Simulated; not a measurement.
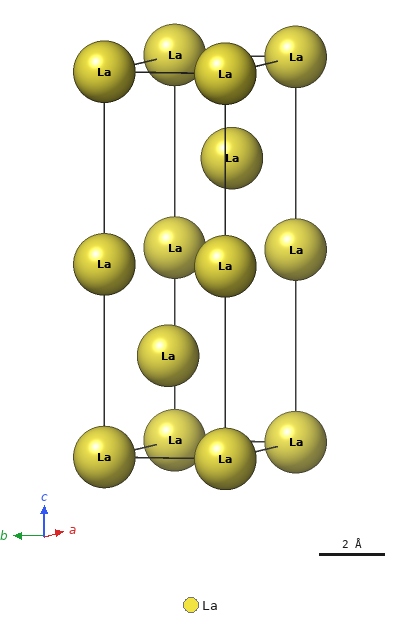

Figure 1. The starting structure (spheres-only view of the cell of the calculation, seen at an oblique angle).

**La: geometry relaxation (part 1 of 2)**

- system: La (P6₃/mmc, 4 atoms in the cell)
- method: DFT r2SCAN, scalar-relativistic, plane waves, PAW, no spin polarisation

The structure was made by a generator; it need not be a known phase.

**Input file**
```yaml
crystal:
  lattice:
    - [3.7699997916, 0.0, 0.0]
    - [-1.8849998958, 3.2649155918, 0.0]
    - [0.0, 0.0, 12.1299993295]
  atoms:
    - { symbol: La, position: [0.0, 0.0, 0.0] }
    - { symbol: La, position: [0.0, 0.0, 0.5] }
    - { symbol: La, position: [0.3333333333, 0.6666666667, 0.25] }
    - { symbol: La, position: [0.6666666667, 0.3333333333, 0.75] }
basis:
  ecutwfc: 500
kpoints:
  mp_grid: { grid: [15, 15, 4] }
hamiltonian:
  xc: r2scan
scf:
  occupations: { method: gaussian, width: 0.1 }
output:
  forces: true
  stress: true
  eigenvalues: true
  write_density: true
  write_potential: true
  elf: true
  volumetric_format: npy
relax:
  adjacent_minimum: "off"
  f_tol: 0.005
  max_steps: 80
  cell: { stress_tol: 0.05 }
```

Machine: 8 threads of Intel Xeon (Granite Rapids), 64 GiB of memory available, shared host.

Run as:
```bash
dft run input.yaml --threads 8 --pin off --max-ram 14336MiB --backend cpu --events-out ev --progress --plain --runs-dir out
```

**Output**
```
Engine: dft, x86_64-unknown-linux-gnu
Pseudopotentials: kind: paw
Pseudopotential: La, paw, valence charge 11, recommended cutoff 500 eV (meta_gga), La.paw
Functional definition: r2SCAN
  parameter k0 = 0.174
  parameter k1 = 0.065
  parameter a1 = 4.9479
  exchange = r2scan_x(k0 = k0, k1 = k1, a1 = a1)
  correlation = r2scan_c
Crystal: 4 atoms, lattice volume = 149.305 Å³
Basis set: ecut = 500 eV, 3765 PW (Γ), exchange–correlation on 120×120×360 points (64 copies of the dense FFT grid, shifted against one another)
Bands: 27, of which v1, the nominal top of the filled ones, is band 22 counted from 1 (21 counted from 0)
Symmetry: 24 space group operations
Space group: P63/mmc (ITA 194), of the structure as read, at distance tolerance 5.3e-5 Å
k-points: 81 of 900
Non-local potential: La, projectors of the file, l = 0: 3, l = 1: 2, l = 2: 2, l = 3: 3
PAW form: soft (Blöchl's): semilocal exchange-correlation on the pseudo side does not see the compensation charge
PAW frozen core: La, regenerated for the run's functional (the file was generated under x = pbe(κ = 0.804, μ = 0.2195149727645171), c = pbe(β = 0.06672455060314922))
PAW one-centre angular grid: La, 974 points (default); XC on 160 Gauss nodes
Initial density: superposition of atomic densities (neutral atoms: chi_scale 0, normalization atom), corrected by the library's trained network
Initial wavefunctions: pseudopotential atomic-orbital guess
Functional: x = r2scan, c = r2scan; τ floored in thin density (d = 2e-4 eV/Å³)
SCF iter   1: F=—  HF=-25058.495893 eV  |F-HF|=—  |Δ(HF+E_count)|=         —  Δρ=8.58e-3  dr2=1.15e-1  dr2_τ=1.00e-2  ethr=1.77e-3  ⟨swp⟩=7.7  Hψ=12227  notcnv=0
preconditioner: auto → Kerker (q_TF=auto, 2.226 Å⁻¹)  [metal: Δε(μ)=0.003 eV  Ē_g=12.544 eV  σ=0.100 eV  W_gap=0.02  n_scr=38 (ndim 8)  ℏωp=18.2 eV  f_vac=0.000  D(μ)=6.04/eV (n_scr^D=52)]
SCF iter   2: F=—  HF=-25058.727206 eV  |F-HF|=—  |Δ(HF+E_count)|=   2.31e-1  Δρ=4.39e-3  dr2=2.79e-2  dr2_τ=1.39e-3  ethr=2.60e-4  ⟨swp⟩=3.1  Hψ=5157  notcnv=0  defer=28
SCF iter   3: F=—  HF=-25058.723545 eV  |F-HF|=—  |Δ(HF+E_count)|=   3.66e-3  Δρ=7.94e-4  dr2=1.10e-3  dr2_τ=3.95e-5  ethr=6.33e-5  ⟨swp⟩=3.0  Hψ=4197  notcnv=0  defer=28
SCF iter   4: F=—  HF=-25058.724759 eV  |F-HF|=—  |Δ(HF+E_count)|=   1.21e-3  Δρ=3.09e-4  dr2=1.65e-4  dr2_τ=1.99e-6  ethr=2.49e-6  ⟨swp⟩=2.3  Hψ=4029  notcnv=0  defer=28
SCF iter   5: F=—  HF=-25058.724883 eV  |F-HF|=—  |Δ(HF+E_count)|=   1.25e-4  Δρ=7.86e-5  dr2=1.21e-5  dr2_τ=1.10e-7  ethr=3.76e-7  ⟨swp⟩=2.7  Hψ=3912  notcnv=0  defer=28
SCF iter   6: F=—  HF=-25058.724934 eV  |F-HF|=—  |Δ(HF+E_count)|=   5.11e-5  Δρ=1.85e-5  dr2=6.54e-7  dr2_τ=2.18e-8  ethr=2.74e-8  ⟨swp⟩=2.4  Hψ=3940  notcnv=0  defer=28
SCF iter   7: F=—  HF=-25058.724935 eV  |F-HF|=—  |Δ(HF+E_count)|=   3.20e-7  Δρ=6.85e-6  dr2=2.10e-7  dr2_τ=6.80e-9  ethr=2.27e-10  ⟨swp⟩=15.9  Hψ=20095  notcnv=0
SCF iter   8: F=-25058.724935 eV  HF=-25058.724935 eV  |F-HF|=5.37e-9  |Δ(HF+E_count)|=   2.61e-8  Δρ=2.43e-6  dr2=9.49e-9  dr2_τ=1.39e-10  ethr=2.27e-10  ⟨swp⟩=11.2  Hψ=16004  notcnv=0
SCF 1 converged in 8 iterations: F = -25058.724935 eV  dr2 = 9.49e-9
  greatest PAW one-centre occupation: 0.968 electrons in one spin orbital (limit 2), on the La atom at site 3 (counted from 0), in its partial waves of l = 0
relax step   1: F+E_penalty+E_count = -25058.72493483 eV  Δ(F+E_penalty+E_count) = +0.000e0 eV  max|allowed force component| = 4.742e-17 eV/Å  Δτ_max = 0.0000 Å  P = -0.010 GPa  Ω = 149.305 Å³  (8 SCF iters, dr2 threshold 1.00e-7 eV, accepted)
Crystal: 4 atoms, lattice volume = 149.258 Å³
Initial density: handed on by an earlier stage of this run
Initial wavefunctions: those handed on with the density
iter 1 solved again at ethr=9.04e-7 eV; its pass at ethr=3.10e-3 eV (dr2=3.98e-4 eV) is discarded
SCF iter   1: F=—  HF=-25058.725011 eV  |F-HF|=—  |Δ(HF+E_count)|=         —  Δρ=4.25e-4  dr2=3.61e-4  dr2_τ=1.69e-4  ethr=9.04e-7  ⟨swp⟩=3.3  Hψ=15017  notcnv=0
preconditioner: auto → Kerker (q_TF=auto, 2.226 Å⁻¹)  [metal: Δε(μ)=0.009 eV  Ē_g=12.566 eV  σ=0.100 eV  W_gap=0.05  n_scr=38 (ndim 8)  ℏωp=18.2 eV  f_vac=0.000  D(μ)=6.12/eV (n_scr^D=52)]
SCF iter   2: F=—  HF=-25058.726163 eV  |F-HF|=—  |Δ(HF+E_count)|=   1.15e-3  Δρ=1.29e-4  dr2=2.04e-5  dr2_τ=2.72e-6  ethr=8.19e-7  ⟨swp⟩=2.2  Hψ=4009  notcnv=0
SCF iter   3: F=—  HF=-25058.726212 eV  |F-HF|=—  |Δ(HF+E_count)|=   4.94e-5  Δρ=7.07e-5  dr2=8.19e-6  dr2_τ=6.43e-8  ethr=4.63e-8  ⟨swp⟩=2.0  Hψ=2488  notcnv=0
SCF iter   4: F=—  HF=-25058.726217 eV  |F-HF|=—  |Δ(HF+E_count)|=   4.76e-6  Δρ=1.90e-5  dr2=8.50e-7  dr2_τ=1.32e-8  ethr=1.86e-8  ⟨swp⟩=2.9  Hψ=4147  notcnv=0
SCF iter   5: F=-25058.726217 eV  HF=-25058.726217 eV  |F-HF|=8.44e-8  |Δ(HF+E_count)|=   4.73e-7  Δρ=8.55e-6  dr2=1.72e-7  dr2_τ=1.65e-9  ethr=5.53e-10  ⟨swp⟩=13.0  Hψ=18852  notcnv=0
SCF 2 converged in 5 iterations: F = -25058.726217 eV  dr2 = 1.72e-7
relax step   2: F+E_penalty+E_count = -25058.72621722 eV  Δ(F+E_penalty+E_count) = -1.282e-3 eV  max|allowed force component| = 3.701e-17 eV/Å  Δτ_max = 0.0000 Å  P = -0.008 GPa  Ω = 149.258 Å³  energy of the carried Pulay correction = +9.016e-6 eV  (5 SCF iters, dr2 threshold 2.43e-7 eV, accepted)
Crystal: 4 atoms, lattice volume = 149.169 Å³
Basis set: ecut = 500 eV, 3751 PW (Γ), exchange–correlation on 120×120×360 points (64 copies of the dense FFT grid, shifted against one another)
iter 1 solved again at ethr=4.54e-7 eV; its pass at ethr=3.10e-3 eV (dr2=2.00e-4 eV) is discarded
SCF iter   1: F=—  HF=-25058.725877 eV  |F-HF|=—  |Δ(HF+E_count)|=         —  Δρ=3.02e-4  dr2=1.81e-4  dr2_τ=8.33e-5  ethr=4.54e-7  ⟨swp⟩=3.4  Hψ=14983  notcnv=0
preconditioner: auto → Kerker (q_TF=auto, 2.226 Å⁻¹)  [metal: Δε(μ)=0.003 eV  Ē_g=12.559 eV  σ=0.100 eV  W_gap=0.02  n_scr=38 (ndim 8)  ℏωp=18.2 eV  f_vac=0.000  D(μ)=6.11/eV (n_scr^D=52)]
SCF iter   2: F=—  HF=-25058.726449 eV  |F-HF|=—  |Δ(HF+E_count)|=   5.71e-4  Δρ=9.38e-5  dr2=1.13e-5  dr2_τ=1.35e-6  ethr=4.11e-7  ⟨swp⟩=2.2  Hψ=4007  notcnv=0
SCF iter   3: F=—  HF=-25058.726484 eV  |F-HF|=—  |Δ(HF+E_count)|=   3.57e-5  Δρ=5.14e-5  dr2=4.49e-6  dr2_τ=3.30e-8  ethr=2.58e-8  ⟨swp⟩=2.0  Hψ=2470  notcnv=0
SCF iter   4: F=—  HF=-25058.726487 eV  |F-HF|=—  |Δ(HF+E_count)|=   2.55e-6  Δρ=1.38e-5  dr2=4.62e-7  dr2_τ=6.37e-9  ethr=1.02e-8  ⟨swp⟩=2.9  Hψ=4141  notcnv=0
SCF iter   5: F=—  HF=-25058.726487 eV  |F-HF|=—  |Δ(HF+E_count)|=   2.39e-7  Δρ=6.45e-6  dr2=1.02e-7  dr2_τ=9.33e-10  ethr=1.05e-9  ⟨swp⟩=2.9  Hψ=4110  notcnv=0
SCF iter   6: F=-25058.726487 eV  HF=-25058.726487 eV  |F-HF|=3.43e-9  |Δ(HF+E_count)|=   5.38e-8  Δρ=2.97e-6  dr2=2.39e-8  dr2_τ=1.04e-10  ethr=9.78e-11  ⟨swp⟩=11.3  Hψ=16443  notcnv=0
SCF 3 converged in 6 iterations: F = -25058.726487 eV  dr2 = 2.39e-8
relax step   3: F+E_penalty+E_count = -25058.72648711 eV  Δ(F+E_penalty+E_count) = -2.699e-4 eV  max|allowed force component| = 6.939e-18 eV/Å  Δτ_max = 0.0000 Å  P = +0.004 GPa  Ω = 149.169 Å³  energy of the carried Pulay correction = +2.505e-5 eV  (6 SCF iters, dr2 threshold 4.30e-8 eV, accepted)
Initial wavefunctions: pseudopotential atomic-orbital guess (no wavefunctions were taken with the density)
iter 1 solved again at ethr=2.92e-7 eV; its pass at ethr=3.10e-3 eV (dr2=1.29e-4 eV) is discarded
SCF iter   1: F=—  HF=-25058.726436 eV  |F-HF|=—  |Δ(HF+E_count)|=         —  Δρ=1.10e-5  dr2=4.95e-8  dr2_τ=5.21e-8  ethr=2.92e-7  ⟨swp⟩=4.5  Hψ=19152  notcnv=0
eigensolver tolerance schedule: the retry pair's looser diagonalisation over-reported the residual by 2595.99 of it (diagonalisation noise at 0.32 of the residual, at the tolerance the schedule requests for it); recorded, not acted on — ethr = c·dr2/N_el stays at c = 1.0e-1
preconditioner: auto → Kerker (q_TF=auto, 2.226 Å⁻¹)  [metal: Δε(μ)=0.006 eV  Ē_g=12.560 eV  σ=0.100 eV  W_gap=0.03  n_scr=38 (ndim 8)  ℏωp=18.2 eV  f_vac=0.000  D(μ)=6.12/eV (n_scr^D=52)]
SCF iter   2: F=—  HF=-25058.726470 eV  |F-HF|=—  |Δ(HF+E_count)|=   3.41e-5  Δρ=6.01e-6  dr2=1.79e-8  dr2_τ=5.91e-9  ethr=1.12e-10  ⟨swp⟩=2.9  Hψ=4463  notcnv=0
SCF iter   3: F=—  HF=-25058.726470 eV  |F-HF|=—  |Δ(HF+E_count)|=   2.84e-8  Δρ=7.88e-7  dr2=1.77e-9  dr2_τ=5.41e-11  ethr=4.07e-11  ⟨swp⟩=2.2  Hψ=3656  notcnv=0
SCF iter   4: F=—  HF=-25058.726470 eV  |F-HF|=—  |Δ(HF+E_count)|=  9.39e-10  Δρ=4.34e-7  dr2=4.07e-10  dr2_τ=1.60e-11  ethr=4.02e-12  ⟨swp⟩=3.0  Hψ=3985  notcnv=0
SCF iter   5: F=-25058.726470 eV  HF=-25058.726470 eV  |F-HF|=1.46e-11  |Δ(HF+E_count)|=  2.36e-10  Δρ=1.10e-7  dr2=3.58e-11  dr2_τ=2.70e-12  ethr=1.00e-12  ⟨swp⟩=5.8  Hψ=13276  notcnv=0
SCF 4 converged in 5 iterations: F = -25058.726470 eV  dr2 = 3.58e-11
relax step   4: F+E_penalty+E_count = -25058.72646987 eV  Δ(F+E_penalty+E_count) = +1.724e-5 eV  max|allowed force component| = 9.252e-18 eV/Å  Δτ_max = 0.0000 Å  P = +0.004 GPa  Ω = 149.169 Å³  stress off target by 4.02e-3 GPa  SCF on the basis re-selected at this cell (its energy is not comparable with the rows above)  (5 SCF iters)
```

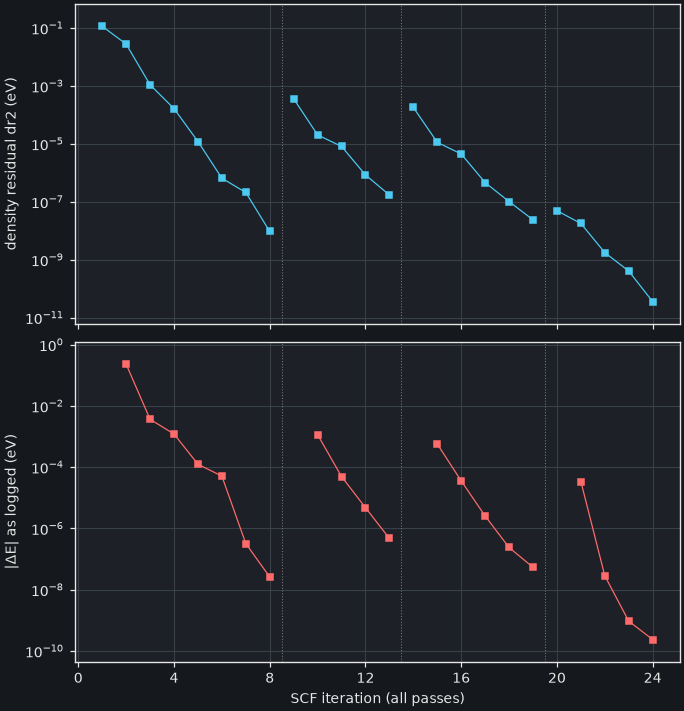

Figure 2. Convergence of the self-consistent field: density residual dr2 and size of the energy change against the SCF iteration. The dotted lines part the SCF passes of the relaxation: geometry steps, rejected trials and re-solves on a re-selected basis. The passes take 8, 5, 6 and 5 iterations.

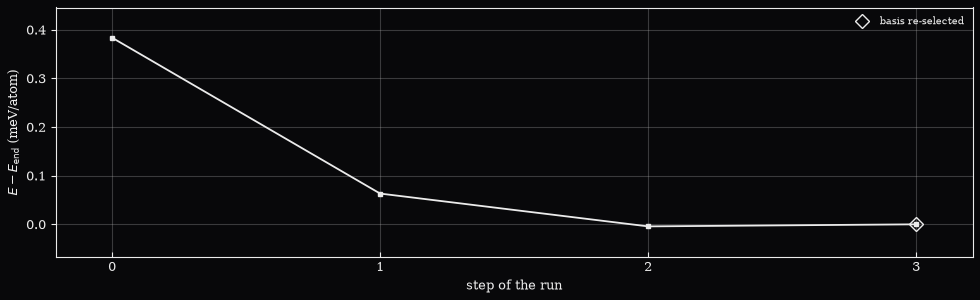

Figure 3. Progress of the relaxation, step by step (the first geometry is step 0 here and step 1 in the log).

Timing: the r2SCAN cell relaxation behind this (4 atoms in its input) took 15 s (wall time) on 8 threads of Intel Xeon 6975P-C (Granite Rapids). The machine was shared with other jobs. The program was a development build.
